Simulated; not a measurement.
Geometry relaxation of Al

- system: Al (2 atoms in the cell)
- method: DFT PBE, scalar-relativistic, plane waves, PAW, no spin polarisation

The structure was made by a generator, so it may or may not be a known phase.

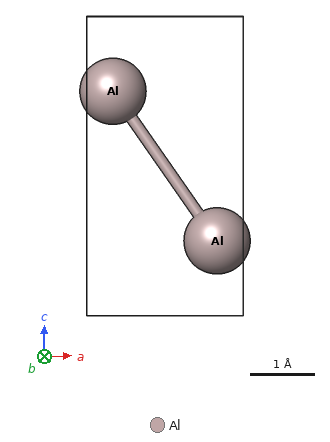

*The starting structure (ball-and-stick view of the reduced cell, along the b axis).*

Near neighbours in the crystal (not all of them lie inside the picture): Al has 12 Al at 2.85 to 2.88 Å.

The input
```yaml
crystal:
  lattice:
    - [2.8505100699, 0.0577879256, -0.0055392701]
    - [1.3753969126, 2.4971721346, -0.0126301549]
    - [0.008994805, 0.0199961712, 4.729142873]
  atoms:
    - { symbol: Al, position: [0.166667884, 0.1666677719, 0.249999643] }
    - { symbol: Al, position: [0.833332116, 0.8333322281, 0.750000357] }
basis:
  ecutwfc: 420
kpoints:
  mp_grid: { grid: [22, 22, 12] }
hamiltonian:
  xc: pbe
scf:
  occupations: { method: fermi_dirac, width: 0.15 }
output:
  forces: true
  stress: true
  eigenvalues: true
  write_density: true
  write_potential: true
  elf: true
  volumetric_format: npy
relax:
  adjacent_minimum: "off"
  f_tol: 0.001
  max_steps: 60
  cell: { stress_tol: 0.01 }
```

Launched with:
```bash
dft run input.yaml --threads 1 --pin off --max-ram 3072MiB --backend cpu --events-out ev --progress --plain --runs-dir out
```

What the program printed
```
Engine: dft, x86_64-unknown-linux-gnu
Pseudopotentials: kind: paw
Pseudopotential: Al, paw, valence charge 3, recommended cutoff 420 eV (normal), Al.paw
Functional definition: PBE
  parameter kappa = 0.804
  parameter beta = 0.06672455060314922
  exchange = pbe_x(kappa = kappa, mu = beta*pi^2/3)
  correlation = pbe_c(beta = beta)
Crystal: 2 atoms, lattice volume = 33.288 Å³
Basis set: ecut = 420 eV, 651 PW (Γ), exchange–correlation on 40×40×64 points (8 copies of the dense FFT grid, shifted against one another)
Bands: 7, of which v1, the nominal top of the filled ones, is band 3 counted from 1 (2 counted from 0)
Symmetry: 2 space group operations
Space group: P-1 (ITA 2), of the structure as read, at distance tolerance 3.2e-5 Å
k-points: 2908 of 5808
Non-local potential: Al, projectors of the file, l = 0: 2, l = 1: 2, l = 2: 1
PAW form: soft (Blöchl's): semilocal exchange-correlation on the pseudo side does not see the compensation charge
PAW one-centre angular grid: Al, 110 points (default); XC on 64 Gauss nodes
Initial density: superposition of atomic densities (neutral atoms: chi_scale 0, normalization atom), corrected by the library's trained network
Initial wavefunctions: pseudopotential atomic-orbital guess
Functional: x = pbe(κ = 0.804, μ = 0.2195149727645171), c = pbe(β = 0.06672455060314922)
SCF iter   1: F=—  HF=-1074.972819 eV  |F-HF|=—  |Δ(HF+E_count)|=         —  Δρ=1.81e-3  dr2=1.32e-3  ethr=1.77e-3  ⟨swp⟩=5.1  Hψ=160704  notcnv=0
preconditioner: auto → none  [metal: Δε(μ)=0.002 eV  Ē_g=8.926 eV  σ=0.150 eV  W_gap=0.00  n_scr=2 (ndim 8)  ℏωp=15.8 eV  f_vac=0.000  D(μ)=0.84/eV (n_scr^D=2)  sad-step TF]
SCF iter   2: F=—  HF=-1074.972683 eV  |F-HF|=—  |Δ(HF+E_count)|=   1.36e-4  Δρ=1.11e-3  dr2=5.10e-4  ethr=2.20e-5  ⟨swp⟩=1.0  Hψ=43814  notcnv=0
SCF iter   3: F=—  HF=-1074.972548 eV  |F-HF|=—  |Δ(HF+E_count)|=   1.35e-4  Δρ=3.76e-5  dr2=3.46e-7  ethr=8.50e-6  ⟨swp⟩=1.4  Hψ=23007  notcnv=0
SCF iter   4: F=—  HF=-1074.972571 eV  |F-HF|=—  |Δ(HF+E_count)|=   2.30e-5  Δρ=1.01e-5  dr2=2.54e-8  ethr=5.77e-9  ⟨swp⟩=2.1  Hψ=29953  notcnv=0
iter 5 did not close the SCF: its close was put off for the readings that it lacked (scf_convergence_deferred on its scf_iter line)
SCF iter   5: F=-1074.972571 eV  HF=-1074.972571 eV  |F-HF|=2.76e-9  |Δ(HF+E_count)|=   8.77e-9  Δρ=1.82e-6  dr2=3.57e-9  ethr=4.23e-10  ⟨swp⟩=2.0  Hψ=28472  notcnv=0
SCF iter   6: F=-1074.972571 eV  HF=-1074.972571 eV  |F-HF|=2.26e-9  |Δ(HF+E_count)|=  1.76e-10  Δρ=1.35e-6  dr2=2.73e-9  ethr=5.95e-11  ⟨swp⟩=4.2  Hψ=86362  notcnv=0
SCF 1 converged in 6 iterations: F = -1074.972571 eV  dr2 = 2.73e-9
  greatest PAW one-centre occupation: 0.453 electrons in one spin orbital (limit 2), on the Al atom at site 1 (counted from 0), in its partial waves of l = 0
relax step   1: F+E_penalty+E_count = -1074.97257143 eV  Δ(F+E_penalty+E_count) = +0.000e0 eV  max|allowed force component| = 6.668e-5 eV/Å  Δτ_max = 0.0000 Å  P = +0.080 GPa  Ω = 33.288 Å³  (6 SCF iters, dr2 threshold 1.00e-7 eV, accepted)
Crystal: 2 atoms, lattice volume = 33.327 Å³
Initial density: handed on by an earlier stage of this run
Initial wavefunctions: those handed on with the density
iter 1 solved again at ethr=1.14e-7 eV; its pass at ethr=3.10e-3 eV (dr2=6.86e-6 eV) is discarded
SCF iter   1: F=—  HF=-1074.972587 eV  |F-HF|=—  |Δ(HF+E_count)|=         —  Δρ=1.28e-4  dr2=6.85e-6  ethr=1.14e-7  ⟨swp⟩=2.1  Hψ=176141  notcnv=0
preconditioner: auto → none  [metal: Δε(μ)=0.017 eV  Ē_g=8.917 eV  σ=0.150 eV  W_gap=0.03  n_scr=2 (ndim 8)  ℏωp=15.8 eV  f_vac=0.000  D(μ)=0.84/eV (n_scr^D=2)]
SCF iter   2: F=—  HF=-1074.972610 eV  |F-HF|=—  |Δ(HF+E_count)|=   2.27e-5  Δρ=4.86e-5  dr2=9.67e-7  ethr=1.14e-7  ⟨swp⟩=1.0  Hψ=20356  notcnv=0
SCF iter   3: F=-1074.972610 eV  HF=-1074.972610 eV  |F-HF|=1.17e-8  |Δ(HF+E_count)|=   3.72e-7  Δρ=3.90e-6  dr2=1.44e-8  ethr=1.18e-9  ⟨swp⟩=5.5  Hψ=96190  notcnv=0
SCF 2 converged in 3 iterations: F = -1074.972610 eV  dr2 = 1.44e-8
relax step   2: F+E_penalty+E_count = -1074.97260978 eV  Δ(F+E_penalty+E_count) = -3.836e-5 eV  max|allowed force component| = 3.536e-5 eV/Å  Δτ_max = 0.0000 Å  P = -0.013 GPa  Ω = 33.327 Å³  energy of the carried Pulay correction = -1.804e-5 eV  (3 SCF iters, dr2 threshold 7.11e-8 eV, accepted)
Crystal: 2 atoms, lattice volume = 33.315 Å³
iter 1 solved again at ethr=5.94e-8 eV; its pass at ethr=3.10e-3 eV (dr2=3.56e-6 eV) is discarded
SCF iter   1: F=—  HF=-1074.972597 eV  |F-HF|=—  |Δ(HF+E_count)|=         —  Δρ=9.09e-5  dr2=3.54e-6  ethr=5.94e-8  ⟨swp⟩=1.9  Hψ=173031  notcnv=0
preconditioner: auto → none  [metal: Δε(μ)=0.022 eV  Ē_g=8.917 eV  σ=0.150 eV  W_gap=0.04  n_scr=2 (ndim 8)  ℏωp=15.8 eV  f_vac=0.000  D(μ)=0.84/eV (n_scr^D=2)]
SCF iter   2: F=—  HF=-1074.972623 eV  |F-HF|=—  |Δ(HF+E_count)|=   2.58e-5  Δρ=3.36e-5  dr2=4.77e-7  ethr=5.90e-8  ⟨swp⟩=1.0  Hψ=20529  notcnv=0
SCF iter   3: F=—  HF=-1074.972622 eV  |F-HF|=—  |Δ(HF+E_count)|=   1.36e-7  Δρ=4.47e-6  dr2=2.84e-8  ethr=7.95e-9  ⟨swp⟩=1.6  Hψ=25690  notcnv=0
SCF iter   4: F=-1074.972622 eV  HF=-1074.972622 eV  |F-HF|=3.57e-11  |Δ(HF+E_count)|=   7.94e-9  Δρ=1.36e-6  dr2=4.34e-10  ethr=2.56e-10  ⟨swp⟩=6.1  Hψ=77334  notcnv=0
SCF 3 converged in 4 iterations: F = -1074.972622 eV  dr2 = 4.34e-10
relax step   3: F+E_penalty+E_count = -1074.97262238 eV  Δ(F+E_penalty+E_count) = -1.260e-5 eV  max|allowed force component| = 1.690e-4 eV/Å  Δτ_max = 0.0000 Å  P = +0.011 GPa  Ω = 33.315 Å³  energy of the carried Pulay correction = -1.427e-5 eV  (4 SCF iters, dr2 threshold 1.54e-8 eV, accepted)
Crystal: 2 atoms, lattice volume = 33.320 Å³
iter 1 solved again at ethr=3.68e-10 eV; its pass at ethr=3.10e-3 eV (dr2=2.21e-8 eV) is discarded
SCF iter   1: F=—  HF=-1074.972594 eV  |F-HF|=—  |Δ(HF+E_count)|=         —  Δρ=6.94e-6  dr2=2.24e-8  ethr=3.68e-10  ⟨swp⟩=2.3  Hψ=177266  notcnv=0
preconditioner: auto → none  [metal: Δε(μ)=0.023 eV  Ē_g=8.917 eV  σ=0.150 eV  W_gap=0.04  n_scr=2 (ndim 8)  ℏωp=15.8 eV  f_vac=0.000  D(μ)=0.84/eV (n_scr^D=2)]
SCF iter   2: F=—  HF=-1074.972621 eV  |F-HF|=—  |Δ(HF+E_count)|=   2.66e-5  Δρ=4.43e-6  dr2=8.57e-9  ethr=3.68e-10  ⟨swp⟩=2.0  Hψ=30914  notcnv=0
SCF iter   3: F=—  HF=-1074.972621 eV  |F-HF|=—  |Δ(HF+E_count)|=   2.81e-9  Δρ=1.28e-6  dr2=1.26e-9  ethr=1.43e-10  ⟨swp⟩=1.7  Hψ=24986  notcnv=0
SCF iter   4: F=-1074.972621 eV  HF=-1074.972621 eV  |F-HF|=9.80e-11  |Δ(HF+E_count)|=  3.70e-10  Δρ=5.86e-7  dr2=1.88e-10  ethr=1.31e-11  ⟨swp⟩=5.7  Hψ=72180  notcnv=0
SCF 4 converged in 4 iterations: F = -1074.972621 eV  dr2 = 1.88e-10
relax step   4: F+E_penalty+E_count = -1074.97262075 eV  Δ(F+E_penalty+E_count) = +1.636e-6 eV  max|allowed force component| = 1.048e-5 eV/Å  Δτ_max = 0.0000 Å  P = +0.000 GPa  Ω = 33.320 Å³  energy of the carried Pulay correction = -1.618e-5 eV  (4 SCF iters, dr2 threshold 7.84e-10 eV, accepted)
Initial wavefunctions: pseudopotential atomic-orbital guess (no wavefunctions were taken with the density)
iter 1 solved again at ethr=2.74e-9 eV; its pass at ethr=3.10e-3 eV (dr2=1.65e-7 eV) is discarded
SCF iter   1: F=—  HF=-1074.972610 eV  |F-HF|=—  |Δ(HF+E_count)|=         —  Δρ=4.81e-6  dr2=4.11e-9  ethr=2.74e-9  ⟨swp⟩=3.2  Hψ=226587  notcnv=0
SCF iter   2: F=—  HF=-1074.972636 eV  |F-HF|=—  |Δ(HF+E_count)|=   2.66e-5  Δρ=1.94e-6  dr2=6.81e-10  ethr=6.85e-11  ⟨swp⟩=2.7  Hψ=36372  notcnv=0
SCF iter   3: F=—  HF=-1074.972636 eV  |F-HF|=—  |Δ(HF+E_count)|=  2.58e-10  Δρ=1.28e-6  dr2=2.27e-10  ethr=1.14e-11  ⟨swp⟩=1.0  Hψ=20356  notcnv=0
SCF iter   4: F=—  HF=-1074.972636 eV  |F-HF|=—  |Δ(HF+E_count)|=  3.55e-10  Δρ=2.11e-7  dr2=4.50e-11  ethr=3.78e-12  ⟨swp⟩=1.9  Hψ=28206  notcnv=0
SCF iter   5: F=—  HF=-1074.972636 eV  |F-HF|=—  |Δ(HF+E_count)|=  5.00e-12  Δρ=1.47e-7  dr2=7.51e-12  ethr=7.50e-13 (applied; sched 1.00e-12)  ⟨swp⟩=2.0  Hψ=25254  notcnv=0
SCF iter   6: F=-1074.972636 eV  HF=-1074.972636 eV  |F-HF|=0.00e0  |Δ(HF+E_count)|=  6.82e-13  Δρ=4.99e-8  dr2=7.37e-13  ethr=1.00e-12  ⟨swp⟩=3.1  Hψ=69746  notcnv=0
SCF 5 converged in 6 iterations: F = -1074.972636 eV  dr2 = 7.37e-13
relax step   5: F+E_penalty+E_count = -1074.97263634 eV  Δ(F+E_penalty+E_count) = -1.560e-5 eV  max|allowed force component| = 2.948e-6 eV/Å  Δτ_max = 0.0000 Å  P = +0.001 GPa  Ω = 33.320 Å³  stress off target by 2.10e-3 GPa  SCF on the basis re-selected at this cell (its energy is not comparable with the rows above)  (6 SCF iters)
```

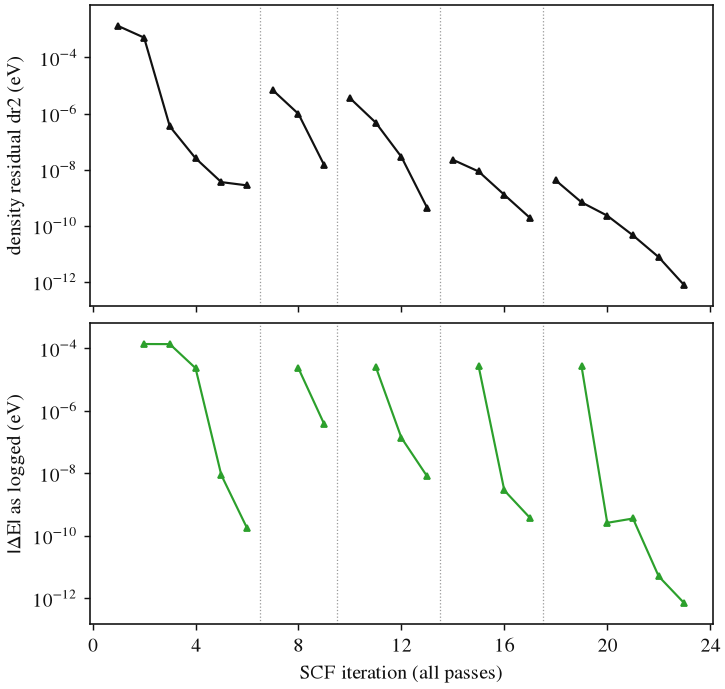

*Convergence of the self-consistent field: density residual dr2 and size of the energy change against the SCF iteration. The dotted lines part the SCF passes of the relaxation: geometry steps, rejected trials and re-solves on a re-selected basis.*

The 5 passes take 3 to 6 iterations each, 23 in all.

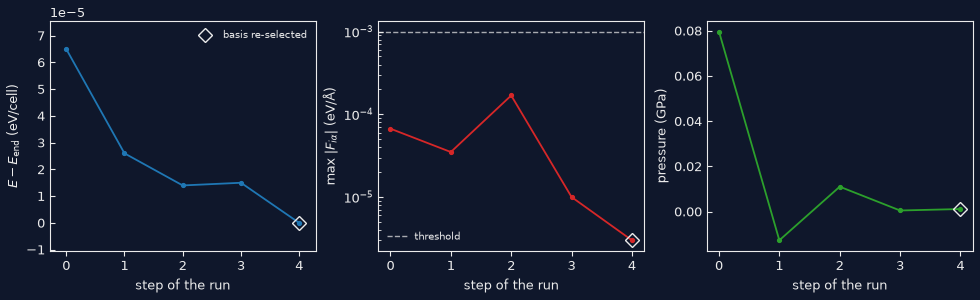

*Progress of the relaxation, step by step (the first geometry is step 0 here and step 1 in the log).*

The energy falls by next to nothing (0.0 meV per cell of the calculation) in 3 geometry steps. Pressure: 0.08 GPa at the start and 0.00 GPa at the end. The atoms keep their places relative to the cell (all moves are under 0.005 Å). Cell: a = b 2.851 → 2.855 Å (+0.1 %), c 4.729 → 4.720 Å (−0.2 %). Volume +0.1 %. Among the contacts that change: Al1–Al1 2.851 → 2.855 Å. The space group stays P6_3/mmc (No. 194). A last SCF at the same geometry on a re-selected plane-wave basis shifts the energy by next to nothing (0.0 meV per cell of the calculation). (Atoms are counted from 1 in the order of the input.)

```
basis re-selected at this cell: Δ(F+E_penalty+E_count) = -1.560e-5 eV, ΔP = +0.001 GPa vs the last step (what re-selecting the basis moved, of the pressure what is left beyond the Pulay correction that the steps carried, after the strain that the cell walked since its last selection, with what the two solves' SCF thresholds leave and, on support functions, any second-order correction that the steps lacked; it is no measure of the basis error at this ecutwfc). This SCF's stress stands 2.10e-3 GPa from its target on what of the cell is left free (relax.cell.stress_tol is 1.00e-2 GPa) and its largest allowed force component is 2.95e-6 eV/Å (relax.f_tol is 1.00e-3 eV/Å): within both
SCF converged after 6 iterations
Free energy (F): -1074.972636 eV
Harris-Foulkes:  -1074.972636 eV  (|F-HF|=0.00e0)
Internal energy: -1074.910682 eV  (E = F + TS)
E sigma→0 (E₀):  -1074.941659 eV
Entropy (-TS):   -0.061955 eV (-30.977 meV/atom)
Fermi energy:    7.833496 eV
--- Per-component energies (eV) ---
  E_band       = 20.772205
  E_kinetic    = 45.210153
  E_local      = 19.469277  (includes V_loc(G=0)·N_el)
  E_nonlocal   = 20.743020
  E_hartree    = 0.190176
  E_xc         = -79.340746
  E_vxc        = -57.739988  (∫ρ·V_xc dr)
  E_paw        = -934.632780  (= ΣΔE_a)
  E_vpaw       = -7.290604  (= ΣTr[D̂ρ^β])
  E_aug_tail   = -0.000004  (compensation charges beyond the density's cutoff)
  E_ewald      = -146.549777
  E_smearing   = -0.061955  (= −TS)
  E_closure    = 0.000000  (closes the sum)
  Σ components = -1074.972636   (vs F -1074.972636, Δ=0.00e0)
--- Forces (eV/Å), atoms counted from 1 ---
  atom   1  Al    -0.00000029     0.00000295     0.00000227
  atom   2  Al     0.00000029    -0.00000295    -0.00000227
  max |Σ_I F_I| component: 0.00e0 eV/Å
--- Stress (GPa, compression-positive) ---
        0.001609      -0.000094      -0.000151
       -0.000094       0.001861      -0.000707
       -0.000151      -0.000707      -0.000059
  P = ⅓ Tr σ = 0.0011 GPa (0.011 kbar)
--- Band table (eV; the first three rows and the last of 2908) ---
  k-point 0: bands = ["-3.2199", "3.2328", "3.3217", "18.5173", "18.5174", "18.8725", "18.8726"]
  k-point 1: bands = ["-3.1738", "2.2568", "4.3791", "18.5528", "18.5530", "18.8601", "18.9116"]
  k-point 2: bands = ["-3.0356", "1.3206", "5.5592", "17.3843", "18.6591", "18.6593", "19.0279"]
  k-point 2907: bands = ["3.9712", "3.9716", "4.6594", "4.6601", "14.9565", "14.9565", "15.3573"]
--- Relaxed structure (4 steps of the walk, 4 accepted, 1 SCFs on fresh bases) ---
  F+E_penalty+E_count = -1074.97263634 eV   max|allowed force component| = 2.948e-6 eV/Å   (the final SCF, on the basis selected at the relaxed cell)
  cell:  # Å, volume = 33.3199 Å³
    - [2.8543609382269115, 0.05775498935821992, -0.005586186422717106]
    - [1.3771524708095781, 2.5007979525299637, -0.012820189219016991]
    - [0.008918410741039294, 0.019669193690818182, 4.720339696175229]
  atoms:
    - { symbol: Al, position: [0.16666701672926407, 0.16666587655957107, 0.24999994890936555] }
    - { symbol: Al, position: [0.8333329832707363, 0.8333341234404287, 0.7500000510906345] }
```

Trajectory as extended XYZ (Å, eV, eV/Å), 5 frames, from step=1 to step=5
```
2
Lattice="2.8505 0.0578 -0.0055 1.3754 2.4972 -0.0126 0.0090 0.0200 4.7291" Properties=species:S:1:pos:R:3:forces:R:3 step=1 energy=-1074.97257 pressure_GPa=0.08
Al    0.7066    0.4308    1.1793    0.0000   0.0000   0.0001
Al    3.5283    2.1441    3.5317    0.0000   0.0000  -0.0001
2
Lattice="2.8534 0.0578 -0.0056 1.3768 2.4998 -0.0127 0.0090 0.0199 4.7248" Properties=species:S:1:pos:R:3:forces:R:3 step=2 energy=-1074.97261 pressure_GPa=-0.01
Al    0.7073    0.4313    1.1782    0.0000   0.0000   0.0000
Al    3.5319    2.1463    3.5284    0.0000   0.0000   0.0000
2
Lattice="2.8544 0.0578 -0.0056 1.3772 2.5008 -0.0128 0.0089 0.0197 4.7197" Properties=species:S:1:pos:R:3:forces:R:3 step=3 energy=-1074.97262 pressure_GPa=0.01
Al    0.7075    0.4314    1.1769    0.0000   0.0000  -0.0002
Al    3.5330    2.1469    3.5245    0.0000   0.0000   0.0002
2
Lattice="2.8544 0.0578 -0.0056 1.3772 2.5008 -0.0128 0.0089 0.0197 4.7203" Properties=species:S:1:pos:R:3:forces:R:3 step=4 energy=-1074.97262 pressure_GPa=0.00
Al    0.7075    0.4313    1.1770    0.0000   0.0000   0.0000
Al    3.5330    2.1469    3.5249    0.0000   0.0000   0.0000
2
Lattice="2.8544 0.0578 -0.0056 1.3772 2.5008 -0.0128 0.0089 0.0197 4.7203" Properties=species:S:1:pos:R:3:forces:R:3 step=5 energy=-1074.97264 pressure_GPa=0.00
Al    0.7075    0.4313    1.1770    0.0000   0.0000   0.0000
Al    3.5330    2.1469    3.5249    0.0000   0.0000   0.0000
```

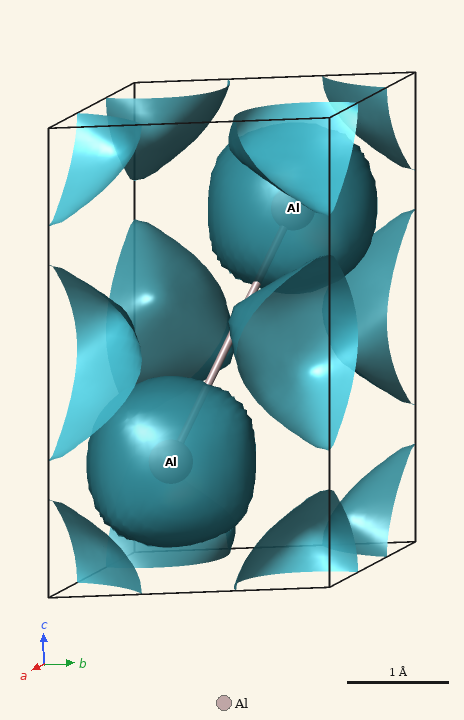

*Isosurface of the electron localisation function at 0.5 (cyan), seen slightly off an axis. Core shells and regions of very low density are left out. Sticks mark near contacts. The outline is the cell set on symmetry axes.*

The ELF exceeds this value in one network that runs through the whole crystal, counted in one cell of 2 atoms.  Values along some short contacts: Al–Al (2.85 Å): the ELF peaks at about 0.65 between the atoms. The fields are those of the smooth PAW valence density.

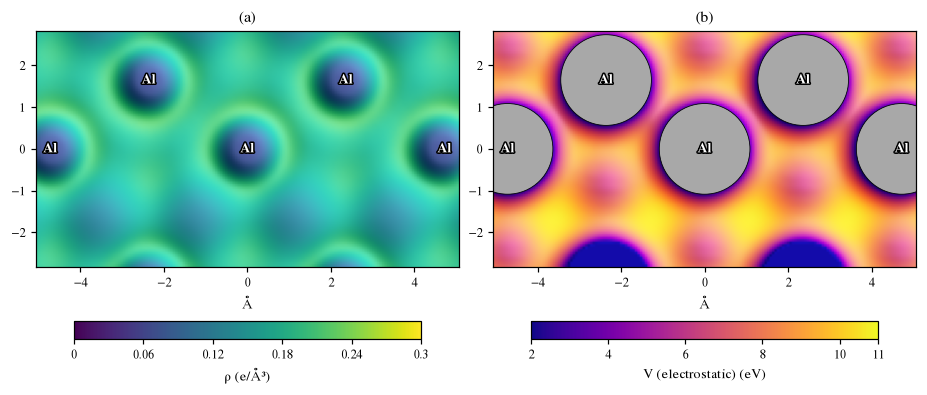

*(a) valence pseudo-density; (b) electrostatic potential energy of an electron on the (110) plane of the conventional cell. Grey discs, where drawn, cover atomic cores.*

Al–Al (2.88 Å): ρ is about 0.2 e/Å³ halfway. Away from the nuclei the density in this plane falls to 0.12 e/Å³ at its lowest. Outside the cores the potential energy rises away from the atoms and is highest about 2.0 Å from the nearest atoms; outside the discs it spans about 8 eV, and its zero is arbitrary.

Results in brief

| quantity | value |
| --- | --- |
| outcome | converged |
| space group (tolerance 0.01 Å) | P6₃/mmc (194) |
| electrons treated | 6 |
| free energy | −1074.9726 eV |
| Fermi energy | 7.833 eV |
| gap on the k-point mesh | none (metallic) |
| pressure | 0.00 GPa |
| final volume | 33.32 Å³ |
| largest force (length of the vector) at the end | under 0.001 eV/Å |
| final cell | a = 2.855 Å, b = 2.855 Å, c = 4.720 Å, α = 90.00°, β = 90.00°, γ = 60.00° |
| hardware | 1 thread of Intel Xeon (Granite Rapids), 128 GiB of memory available, shared host |
| wall time | 1.8 min |
| peak memory | 1.2 GiB |
